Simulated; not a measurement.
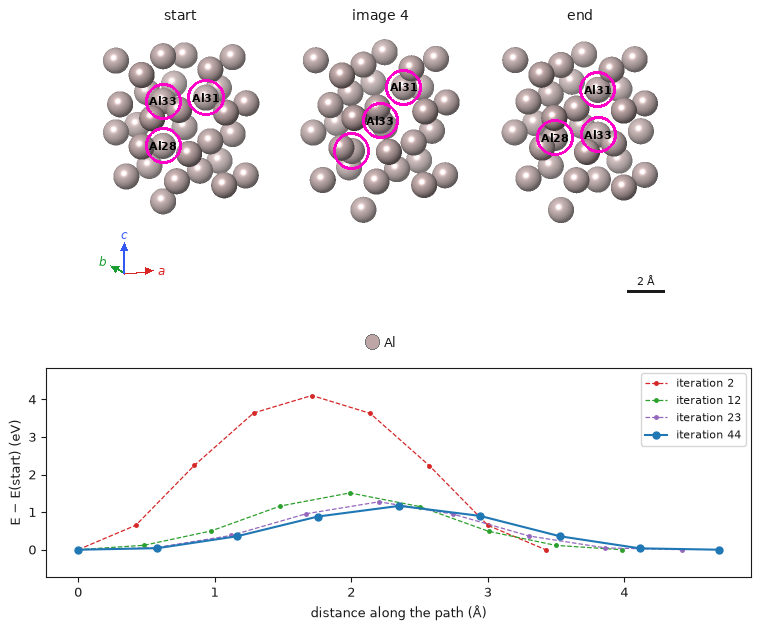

A nudged-elastic-band calculation for Al with an interstitial Al (33 atoms in the cell). Images are numbered from 0 (start) to 8 (end). The plot follows the band through its iterations. Style: spheres-only. Shown: the atoms within 5.0 Å of the middle of the path, slightly off an axis. The atoms that move most are ringed.

These are results of DFT PBE, scalar-relativistic, plane waves, PAW, not measurements. Set-up: plane-wave cutoff 420 eV; k-point mesh 2 × 2 × 2; Gaussian smearing 0.05 eV; 7 movable images; climbing image; force threshold 0.05 eV/Å; iteration limit 44; optimiser FIRE; starting path by straight interpolation.

> How did the profile develop, and is the result final?

The result isn't final. The band hadn't converged when the run stopped after 44 iterations. The barrier read from it is provisional: over the last two iterations the highest image moved from 1.20 eV to 1.17 eV. The first iteration put the highest image at 8.62 eV. The two ends have the same energy, and the highest point, image 4, lies 1.17 eV above the start.

Limits of the set-up: the k-point mesh may be coarse for a cell with partly filled bands; the periodic images lie only 8.1 Å apart, so the values are limited by the cell's size.

PAW datasets: the set soft_1.

A run of the PBE path search behind this (33 atoms in its input) lasted 47 min of wall time on 2 threads of Arm Neoverse V1, with a peak memory of 2.2 GiB. Command: `dft run input.yaml --threads 2 --pin off --max-ram 5120MiB --backend cpu --events-out ev --progress --plain --runs-dir out`. The host was shared, so the time is rough. The program was a development build.
